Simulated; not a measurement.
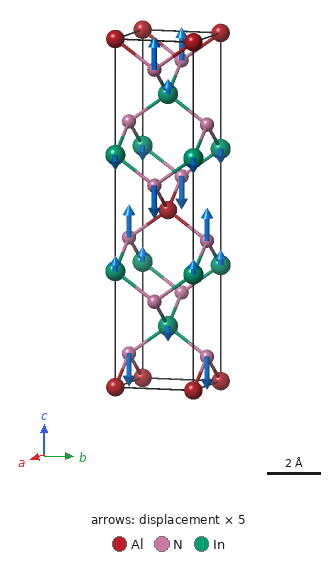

This is a relaxation of crystalline AlIn2N3 (a generated structure, set up in I-4m2). The starting structure is drawn; blue arrows show the displacements (the part carried along by the change of the cell is left out), 5 times their true length.

A ball-and-stick model of the conventional cell (2 times the calculation's cell), seen slightly off an axis. Lengths and directions refer to the drawn axes.

All numbers below come from DFT, PBE, plane waves, PAW. Settings: plane-wave cutoff 420 eV; k-point mesh 10 × 10 × 10; occupations fermi dirac; smearing width 0.02 eV; no spin polarisation; cell and atoms relaxed; force threshold 0.005 eV/Å.

Q: What did the optimiser do to the structure, and how much energy did it gain?

A: After 7 accepted moves (9 points after the start) the energy has fallen by 630 meV per atom. The largest force component goes from 5.7 to 0.00016 eV/Å. The pressure goes from 60.63 to 0.01 GPa. At 2 points the geometry stayed and the basis and grid were re-selected for the new cell (energy shift of 18.2 meV per atom at most each time). The largest moves relative to the cell, 0.26 Å, are those of N atoms. Largest moves by element: N 0.26 Å, In 0.12 Å. Al stays in place. The drawn cell changes as follows: a = b 3.170 → 3.402 Å (+7.3 %), c 13.451 → 14.563 Å (+8.3 %); the volume changes by +24.6 %. Near-neighbour distances that change, for instance: In–N 1.942 → 2.172 Å, Al–N 1.941 → 1.951 Å. Bond angles that change, for instance: Al–N–Al 109.5° → 121.3°, N–Al–N 109.5° → 121.3°, In–N–In 109.5° → 103.1°. The space group stays I-4m2 (No. 119). Cost: 52 s on 4 threads of Arm Neoverse V1, on a shared host, peak memory 0.49 GiB.
